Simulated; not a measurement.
# CoPd: density-of-states calculation (part 2 of 2)

Continued. System: CoPd (16 atoms in the cell). Method: DFT PBE, scalar-relativistic, plane waves, PAW, spin-polarised; cutoff 420 eV, 6×6×4 k-mesh, Gaussian smearing of 0.1 eV, collinear spins. The structure was built on a prototype by a generator; it need not be a known phase. It belongs to a series of runs on one base structure; here: elements placed on the hcp lattice with like neighbours, relaxed.

## Output, continued
```
  k-point 1 ↑: bands = ["-77.7474", "-77.6883", "-77.6785", "-77.6244", "-77.6192", "-77.6025", "-77.5965", "-77.5682", "-66.1938", "-66.0138", "-65.9805", "-65.9543", "-65.8460", "-65.7734", "-65.7437", "-65.7390", "-41.0719", "-41.0378", "-41.0191", "-41.0080", "-40.9954", "-40.9923", "-40.9426", "-40.9308", "-40.9273", "-40.9040", "-40.9022", "-40.8916", "-40.8813", "-40.8802", "-40.8694", "-40.8591", "-40.8551", "-40.8369", "-40.8285", "-40.8062", "-40.8050", "-40.7946", "-40.7628", "-40.7462",
      "-31.9610", "-31.9513", "-31.9171", "-31.9093", "-31.8298", "-31.8128", "-31.7887", "-31.7825", "-31.7532", "-31.7371", "-31.6837", "-31.6534", "-31.6323", "-31.5710", "-31.5568", "-31.5324", "-31.4549", "-31.4525", "-31.4380", "-31.4249", "-31.4166", "-31.4108", "-31.3401", "-31.3318", "10.6451", "11.8592", "12.8598", "12.8966", "13.0611", "13.1067", "13.1131", "13.2324", "13.2495", "13.3166", "13.3852", "13.4432", "13.5009", "13.6780", "13.6838", "13.9193",
      "13.9443", "14.0269", "14.0798", "14.4262", "14.4745", "14.6151", "14.6613", "14.7046", "14.7549", "15.1188", "15.2342", "15.2915", "15.3526", "15.4775", "15.4880", "15.5414", "15.5933", "15.6142", "15.6266", "15.6458", "15.7053", "15.7059", "15.7676", "15.9829", "15.9873", "16.1061", "16.1409", "16.1936", "16.2395", "16.2600", "16.2771", "16.2913", "16.4263", "16.4654", "16.6621", "16.6992", "16.7132", "16.8440", "16.8725", "16.9131",
      "16.9853", "17.0061", "17.0209", "17.1239", "17.1663", "17.3219", "17.3647", "17.3862", "17.4643", "17.4736", "17.4852", "17.5891", "17.6275", "17.6907", "17.7219", "17.7752", "17.8237", "17.8279", "17.8654", "17.8956", "17.8962", "17.9849", "17.9980", "18.3798", "18.4736", "18.6332", "18.6367", "18.6699", "19.5061", "19.6131", "19.6408", "20.0863", "20.1629", "20.2045", "20.8584", "20.8826", "21.0005", "21.9611"]
  k-point 2 ↑: bands = ["-77.7474", "-77.6883", "-77.6785", "-77.6244", "-77.6193", "-77.6025", "-77.5965", "-77.5682", "-66.1938", "-66.0138", "-65.9805", "-65.9543", "-65.8460", "-65.7734", "-65.7437", "-65.7390", "-41.0719", "-41.0378", "-41.0191", "-41.0080", "-40.9954", "-40.9923", "-40.9426", "-40.9308", "-40.9274", "-40.9040", "-40.9022", "-40.8916", "-40.8812", "-40.8802", "-40.8694", "-40.8592", "-40.8551", "-40.8369", "-40.8286", "-40.8062", "-40.8050", "-40.7946", "-40.7628", "-40.7462",
      "-31.9610", "-31.9514", "-31.9171", "-31.9093", "-31.8298", "-31.8128", "-31.7888", "-31.7825", "-31.7532", "-31.7369", "-31.6837", "-31.6534", "-31.6323", "-31.5710", "-31.5568", "-31.5324", "-31.4549", "-31.4525", "-31.4380", "-31.4249", "-31.4166", "-31.4108", "-31.3401", "-31.3318", "10.8544", "11.4402", "12.8563", "12.9271", "13.0656", "13.0827", "13.1284", "13.1444", "13.2431", "13.3092", "13.3959", "13.4337", "13.4726", "13.7086", "13.7109", "13.9306",
      "14.1308", "14.2232", "14.2581", "14.4577", "14.4910", "14.7093", "14.7213", "14.7760", "14.8249", "14.9244", "14.9573", "15.0396", "15.1664", "15.4602", "15.4710", "15.6310", "15.6339", "15.6429", "15.6546", "15.6964", "15.7243", "15.7404", "15.8629", "15.9081", "15.9439", "15.9726", "16.0245", "16.0511", "16.2557", "16.3241", "16.3318", "16.3773", "16.3956", "16.4058", "16.5320", "16.5582", "16.9346", "16.9760", "17.0177", "17.2296",
      "17.2653", "17.2741", "17.2996", "17.3302", "17.3567", "17.3624", "17.3639", "17.4086", "17.4322", "17.4873", "17.5256", "17.5291", "17.5428", "17.5762", "17.6573", "17.6661", "17.6803", "17.6989", "17.7403", "17.7590", "17.8263", "17.8970", "17.9723", "17.9912", "18.4746", "18.6309", "18.6352", "18.6694", "19.2744", "19.3681", "19.3785", "20.0462", "20.1346", "20.1865", "21.0007", "21.0948", "21.2680", "22.0050"]
  k-point 75 ↓: bands = ["-75.3634", "-75.3334", "-75.3266", "-75.2782", "-75.2645", "-75.2561", "-75.2521", "-75.2418", "-65.8494", "-65.6790", "-65.6734", "-65.6414", "-65.5751", "-65.5438", "-65.5195", "-65.5142", "-38.7321", "-38.7133", "-38.7096", "-38.6983", "-38.6885", "-38.6839", "-38.6536", "-38.6369", "-38.6220", "-38.6058", "-38.6006", "-38.5818", "-38.5746", "-38.5701", "-38.5677", "-38.5653", "-38.5551", "-38.5508", "-38.5439", "-38.5433", "-38.5340", "-38.5182", "-38.5096", "-38.4957",
      "-31.6082", "-31.5707", "-31.5664", "-31.5455", "-31.4603", "-31.4479", "-31.4276", "-31.4157", "-31.4118", "-31.4049", "-31.3936", "-31.3843", "-31.3468", "-31.3282", "-31.3035", "-31.2782", "-31.2624", "-31.2490", "-31.2433", "-31.1910", "-31.1816", "-31.1728", "-31.1539", "-31.1427", "12.3837", "12.5735", "13.0693", "13.1287", "13.8652", "13.9856", "14.0540", "14.0997", "14.2590", "14.3873", "14.4495", "14.4635", "14.5322", "14.5749", "14.6971", "14.7250",
      "14.8407", "14.9045", "14.9149", "14.9938", "15.1321", "15.1711", "15.2392", "15.3593", "15.4328", "15.4806", "15.5476", "15.6717", "15.7010", "15.7844", "15.9218", "15.9653", "16.0543", "16.1269", "16.2198", "16.3136", "16.3355", "16.4735", "16.5297", "16.6352", "16.6557", "16.6891", "16.7648", "16.8538", "16.9486", "16.9828", "17.0879", "17.0977", "17.1113", "17.1735", "17.2193", "17.2810", "17.4718", "17.5031", "17.5898", "17.6318",
      "17.7628", "17.7941", "17.9146", "17.9201", "18.0258", "18.1204", "18.1942", "18.2514", "18.2947", "18.3903", "18.4556", "18.4876", "18.5698", "18.6008", "18.6929", "18.7381", "18.9393", "18.9816", "19.0441", "19.0715", "19.1815", "19.1960", "19.2399", "19.4071", "19.4217", "19.5038", "19.5089", "19.5330", "20.6527", "20.7366", "21.0992", "21.1550", "21.1692", "21.2238", "21.2623", "21.3058", "23.8796", "23.9803"]
--- Löwdin populations: 16 sites ---
  site symbol       q [e]    m [muB]
     0     Co     16.8524     1.9189
     1     Co     16.8610     1.9598
     2     Co     16.8952     1.9856
     3     Co     16.8610     1.9598
     4     Co     16.9335     1.9614
     5     Co     17.1456     2.0017
     6     Co     16.9518     1.9571
     7     Co     16.9518     1.9571
     8     Pd     17.3793     0.3125
     9     Pd     17.3865     0.2778
    10     Pd     17.3843     0.2582
    11     Pd     17.3865     0.2778
    12     Pd     17.3497     0.3772
    13     Pd     17.3084     0.4120
    14     Pd     17.3549     0.3710
    15     Pd     17.3497     0.3772
  spilling = 0.020172 (of n_electrons = 280.000000)
```

## File populations.tsv
```
# site	symbol	l	j	q_up	q_dn
# orbitals = lowdin
# n_electrons = 280.000000
# spilling = 0.020172
0	Co	0_3S	-	0.996434	0.996445
0	Co	0_4S	-	0.528213	0.533646
0	Co	1_3P	-	2.999475	2.999308
0	Co	2_3D	-	4.861539	2.937383
1	Co	0_3S	-	0.996124	0.996186
1	Co	0_4S	-	0.543433	0.539660
1	Co	1_3P	-	2.999412	2.999265
1	Co	2_3D	-	4.871440	2.915493
2	Co	0_3S	-	0.996391	0.996522
2	Co	0_4S	-	0.567794	0.564088
2	Co	1_3P	-	2.999393	2.999242
2	Co	2_3D	-	4.876865	2.894954
3	Co	0_3S	-	0.996124	0.996186
3	Co	0_4S	-	0.543453	0.539666
3	Co	1_3P	-	2.999412	2.999264
3	Co	2_3D	-	4.871447	2.915480
4	Co	0_3S	-	0.996627	0.996727
4	Co	0_4S	-	0.577478	0.574990
4	Co	1_3P	-	2.999298	2.999142
4	Co	2_3D	-	4.874077	2.915171
5	Co	0_3S	-	0.998236	0.998218
5	Co	0_4S	-	0.689241	0.682846
5	Co	1_3P	-	2.999423	2.999252
5	Co	2_3D	-	4.886753	2.891620
6	Co	0_3S	-	0.996863	0.996919
6	Co	0_4S	-	0.584371	0.584510
6	Co	1_3P	-	2.999363	2.999191
6	Co	2_3D	-	4.873856	2.916766
7	Co	0_3S	-	0.996863	0.996919
7	Co	0_4S	-	0.584363	0.584499
7	Co	1_3P	-	2.999363	2.999191
7	Co	2_3D	-	4.873857	2.916782
8	Pd	0_4S	-	0.998615	0.998482
8	Pd	1_4P	-	2.998932	2.998815
8	Pd	2_4D	-	4.848346	4.536070
9	Pd	0_4S	-	0.998640	0.998526
9	Pd	1_4P	-	2.999086	2.998988
9	Pd	2_4D	-	4.834429	4.556866
10	Pd	0_4S	-	0.998686	0.998586
10	Pd	1_4P	-	2.999114	2.999019
10	Pd	2_4D	-	4.823473	4.565445
11	Pd	0_4S	-	0.998641	0.998526
11	Pd	1_4P	-	2.999086	2.998988
11	Pd	2_4D	-	4.834449	4.556841
12	Pd	0_4S	-	0.998522	0.998365
12	Pd	1_4P	-	2.998745	2.998578
12	Pd	2_4D	-	4.866175	4.489297
13	Pd	0_4S	-	0.998463	0.998233
13	Pd	1_4P	-	2.998425	2.998125
13	Pd	2_4D	-	4.863273	4.451841
14	Pd	0_4S	-	0.998589	0.998409
14	Pd	1_4P	-	2.998762	2.998576
14	Pd	2_4D	-	4.865594	4.494952
15	Pd	0_4S	-	0.998521	0.998365
15	Pd	1_4P	-	2.998745	2.998578
15	Pd	2_4D	-	4.866174	4.489288
```

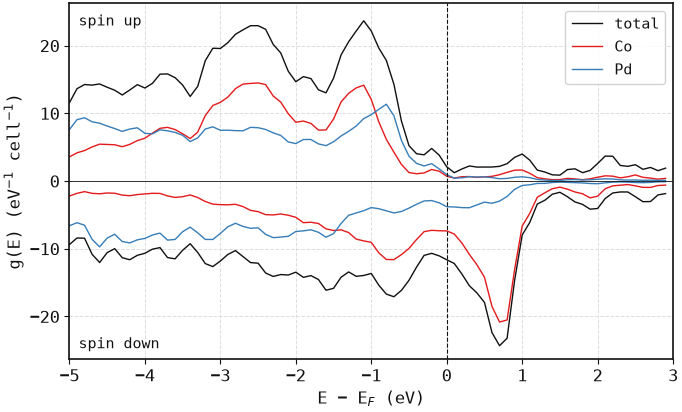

*Density of states (projected on Löwdin-orthogonalised atomic shells), with energies from the Fermi level.*

There are states at the Fermi level: a metal at this level of theory.

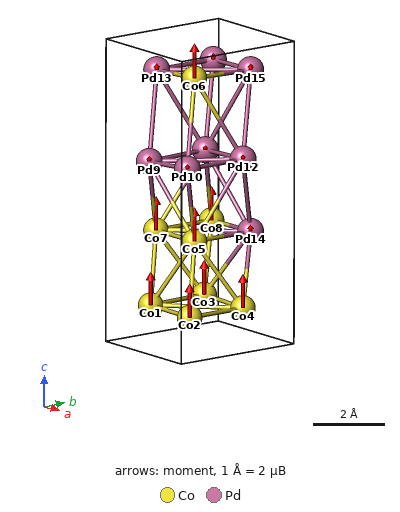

*Magnetic moments of the sites as red arrows (ball-and-stick view of the cell of the calculation, seen slightly off an axis; atoms are numbered from 1 in the order of the input); small moments hardly show. The run is collinear, so the axis drawn is arbitrary.*

Site moments: Co6 (2.00 μB); Co3 (1.99 μB); Co2, Co4, Co5, Co7, Co8 (1.96 μB); Co1 (1.91 μB); Pd14 (0.39 μB); Pd13, Pd16 (0.37 μB); Pd15 (0.36 μB), among others. They are counted near the atoms and needn't add up to the moment of the cell.

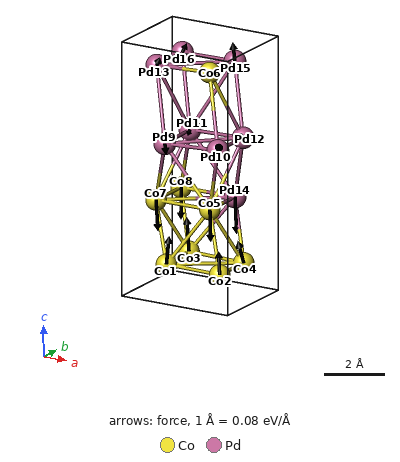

*Forces on the atoms as black arrows (ball-and-stick view of the cell of the calculation, seen slightly off an axis; atoms are numbered from 1 in the order of the input); the smallest are left out.*

The largest act on Pd14 (0.10 eV/Å); Co3, Co5, Co8 (0.09 eV/Å); Co7 (0.09 eV/Å); Co1 (0.08 eV/Å), among others. The geometry is not a stationary point of this energy.

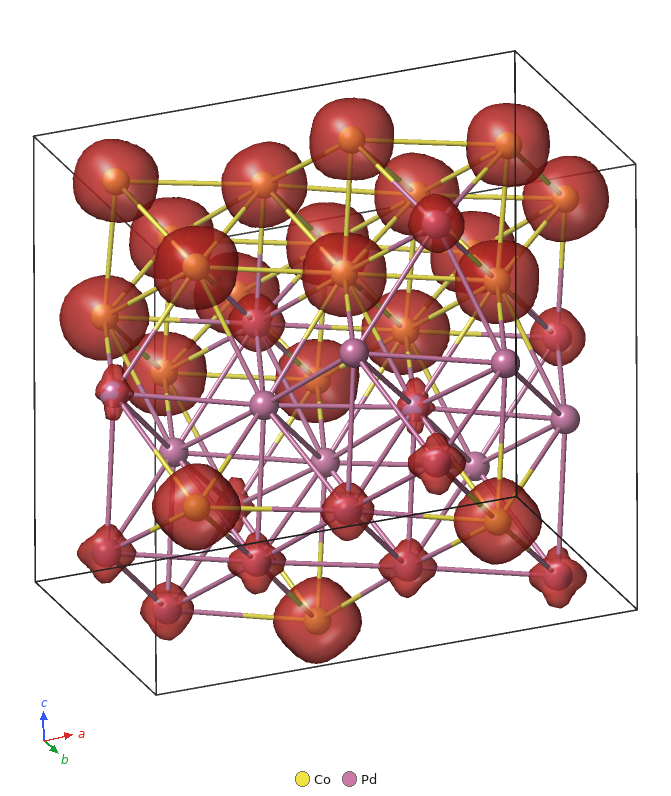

*Isosurface of the spin density (up minus down) at +0.2 e/Å³ (red), seen at an oblique angle. Sticks mark near contacts. The outline is the cell set on symmetry axes.*

The cell of the calculation (16 atoms) carries 17.6 μB net. In a PAW calculation such maps are meaningful between the atoms, not at the nuclei.

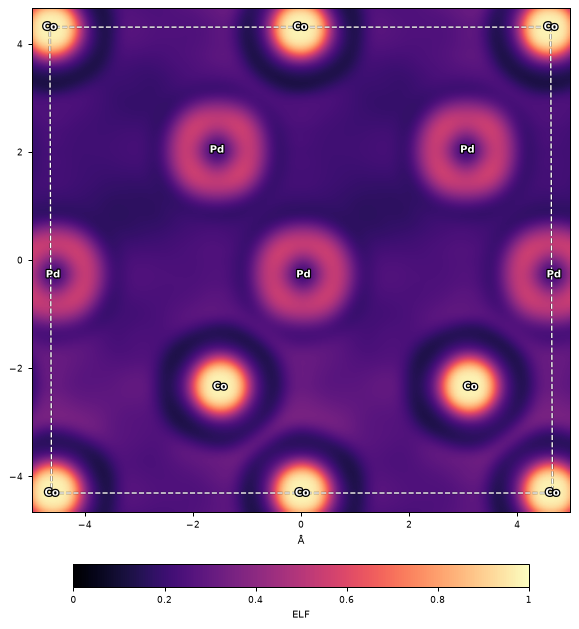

*Electron localisation function on the (010) plane of the conventional cell.*

Atoms in the plane: Co and Pd. Co–Co (2.48 Å): the ELF is about 0.30 at the midpoint (no shared electron pair). Co–Pd (2.59 Å): the ELF is about 0.25 at the midpoint (no shared electron pair). The strong features right at Co and Pd lie inside the PAW spheres (semicore, d or f shells) and say nothing about bonding.

This output came from the following input.

## The input
```yaml
crystal:
  lattice:
    - [2.674235, -4.634756, 0.008492]
    - [2.676331, 4.635966, -5.2e-05]
    - [0.013504, -0.007892, 8.620085]
  atoms:
    - { symbol: Co, position: [0.3410491796, 0.1703134571, 0.1340314781], spin: 2.11 }
    - { symbol: Co, position: [0.838105584, 0.1823366642, 0.1294804787], spin: 2.16 }
    - { symbol: Co, position: [0.3198380823, 0.6596777944, 0.1344097391], spin: 2.18 }
    - { symbol: Co, position: [0.8383191692, 0.6551083814, 0.1294679755], spin: 2.16 }
    - { symbol: Co, position: [0.6724561359, 0.3358462223, 0.3582547894], spin: 2.17 }
    - { symbol: Co, position: [0.6704431627, 0.3348341774, 0.8979319785], spin: 2.25 }
    - { symbol: Co, position: [0.1641857568, 0.3350647702, 0.3573288332], spin: 2.17 }
    - { symbol: Co, position: [0.1643165611, 0.8285534517, 0.3573451233], spin: 2.17 }
    - { symbol: Pd, position: [0.3292133289, 0.1642498531, 0.6085764827], spin: 0.32 }
    - { symbol: Pd, position: [0.8287702596, 0.166747496, 0.6205361402], spin: 0.28 }
    - { symbol: Pd, position: [0.3270259359, 0.663166805, 0.6136742506], spin: 0.25 }
    - { symbol: Pd, position: [0.8287820128, 0.6612646114, 0.6205952749], spin: 0.28 }
    - { symbol: Pd, position: [0.1722881282, 0.3347955749, 0.8884535247], spin: 0.42 }
    - { symbol: Pd, position: [0.670522108, 0.834817863, 0.357966676], spin: 0.43 }
    - { symbol: Pd, position: [0.669478317, 0.8342969912, 0.8924850687], spin: 0.41 }
    - { symbol: Pd, position: [0.1724589231, 0.8370082891, 0.8884310725], spin: 0.42 }
basis:
  ecutwfc: 420
kpoints:
  mp_grid: { grid: [6, 6, 4] }
hamiltonian:
  xc: pbe
scf:
  occupations: { method: gaussian, width: 0.1 }
  lower_state_search: "off"
  n_extra_bands: 18
output:
  forces: true
  stress: true
  eigenvalues: true
  populations: true
  dos:
    method: { smearing: { sigma: 0.1, scheme: gaussian } }
    projected: true
    de: 0.02
  write_density: true
  write_potential: true
  elf: true
  volumetric_format: npy
magnetization:
  spin_polarized: true
```

Launched with:
```bash
dft run input.yaml --threads 4 --pin off --max-ram 9216MiB --backend cpu --events-out ev --progress --plain --runs-dir out
```

## Results in brief

| quantity | value |
| --- | --- |
| outcome | converged |
| space group (tolerance 0.01 Å) | Cm (8) |
| electrons treated | 280 |
| free energy | −96791.2852 eV |
| Fermi energy | 18.655 eV |
| gap on the k-point mesh | none (metallic) |
| net moment of the cell | 17.63 μB |
| integrated absolute moment | 19.21 μB |
| pressure | 0.22 GPa |
| largest force (length of the vector) | 0.102 eV/Å |
| hardware | 4 threads of Intel Xeon @ 2.90GHz (Ice Lake), 32 GiB of memory available, shared host |
| wall time | 6.4 min (CPU time 25 min) |
| peak memory | 3.7 GiB |
